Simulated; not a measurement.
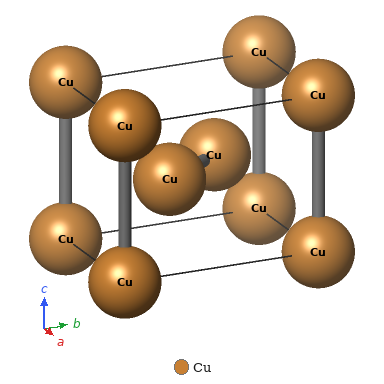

System: Cu, space group P6/mmm (No. 191). The picture shows the conventional cell.

Starting cell:
```
CELL_PARAMETERS angstrom
4.06536 0.00000 0.00000
-2.03268 3.52071 0.00000
0.00000 0.00000 2.44015
ATOMIC_POSITIONS crystal
Cu 0.00000 0.00000 0.00000
Cu 0.33333 0.66667 0.50000
Cu 0.66667 0.33333 0.50000
```

Method: plane-wave DFT, scalar-relativistic PAW made under PBE with cores redone for the functional, no dispersion; the given relaxed cell is scaled uniformly, energy at zero smearing counts from the unscaled cell, pressure at the given Fermi-Dirac smearing is positive in compression. Level: r2SCAN, no spin polarisation.

- wave cutoff: 500 eV
- smearing width: 0.1 eV
- k mesh: 10×10×14

V(given) is 11.64 Å³/atom.

Describe the result: the energy change per atom and pressure against V/V(given). The V/V(given) takes the values 0.88, 0.92, 0.96, 1.00, 1.04, 1.08, 1.12.

A third-order Birch–Murnaghan fit gives V0 = 11.64 Å³/atom, B0 = 156 GPa and B′ = 5.1. The energy change per atom is 105 meV at V/V(given) 0.88 and 65 meV at 1.12; the lowest computed point is at V/V(given) 1.00 (0 meV). The pressure falls from 27.50 GPa at V/V(given) 0.88 to −13.21 GPa at 1.12, and changes sign near 1.00.

| V/V(given) | energy change per atom (meV) | pressure (GPa) |
| --- | --- | --- |
| 0.88 | 105 | 27.50 |
| 0.92 | 43 | 16.05 |
| 0.96 | 10 | 7.06 |
| 1.00 | 0 | 0.01 |
| 1.04 | 8 | −5.52 |
| 1.08 | 31 | −9.85 |
| 1.12 | 65 | −13.21 |

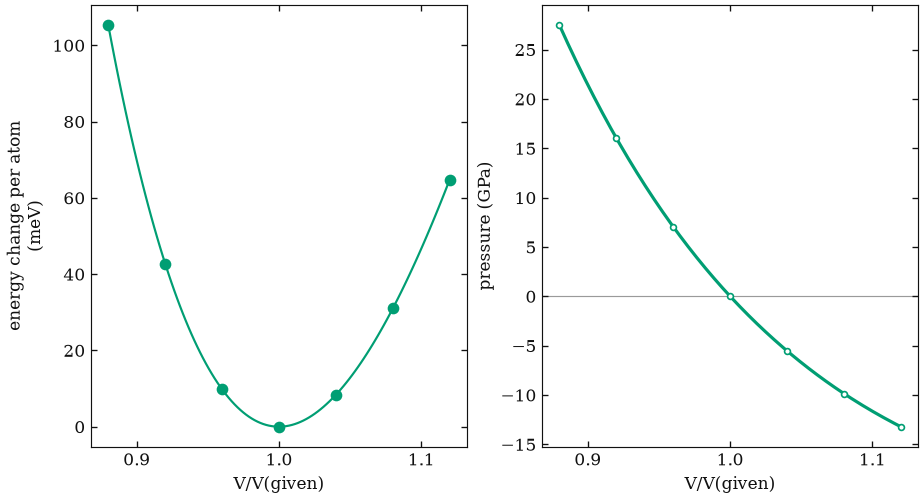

Timing: 7 timed runs behind this (r2SCAN equation of state; inputs of 3 atoms) needed 20 to 31 s of wall time each (median 27 s), on one thread of Intel Xeon Platinum 8259CL (Skylake/Cascade Lake). Launch command: `dft run input.yaml --threads 1 --pin off --max-ram 3584MiB --backend cpu --events-out ev --progress --plain --runs-dir out`. The hosts were shared with other jobs. The program was a development build.
